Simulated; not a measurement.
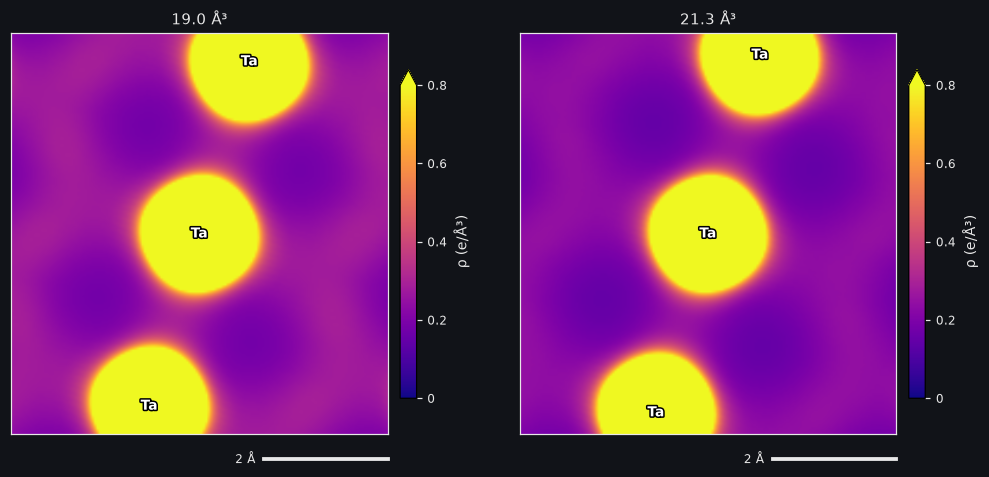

Ta. The valence charge density (pseudo) of cells scaled evenly to different volumes (given per atom above each panel), on the (001) plane of each (indices in the axes of the cell below), at one length scale and on one colour scale.

A generated structure, not necessarily the stable one.

All numbers below come from DFT, RPBE, plane waves (420 eV) with PAW, scalar-relativistic.

In a PAW calculation such maps are meaningful between the atoms, not at the nuclei.

The largest cell:

```yaml
crystal:
  lattice:
    - [-3.67428, 3.67416, 1.51077]
    - [3.67416, -3.67428, 1.51077]
    - [1.91890, 1.91890, -1.51099]
  atoms:
    - { symbol: Ta, position: [0.99994, 0.00006, 0.00000] }
    - { symbol: Ta, position: [0.75006, 0.24994, 0.50000] }
```

| volume (Å³/atom) | Ta–Ta contact in the plane (Å) | ρ at its midpoint (e/Å³) | 
| --- | --- | --- |
| 19.02 | 2.910 | 0.296 | 
| 20.54 | 2.985 | ? | 
| 21.30 | 3.022 | 0.258 | 

Question: Estimate the missing row, and compare with the calculation.

Answer: Over the known rows ln ρ falls by 1.23 per Å of Ta–Ta distance (the line through the two), which gives 0.270 e/Å³ at 2.985 Å; the calculation gives 0.270 e/Å³.

Cost: 3 timed runs behind this (inputs of 2 atoms) took 20 to 44 s of wall time each, on 2 threads (processor not recorded). The program was a development build.
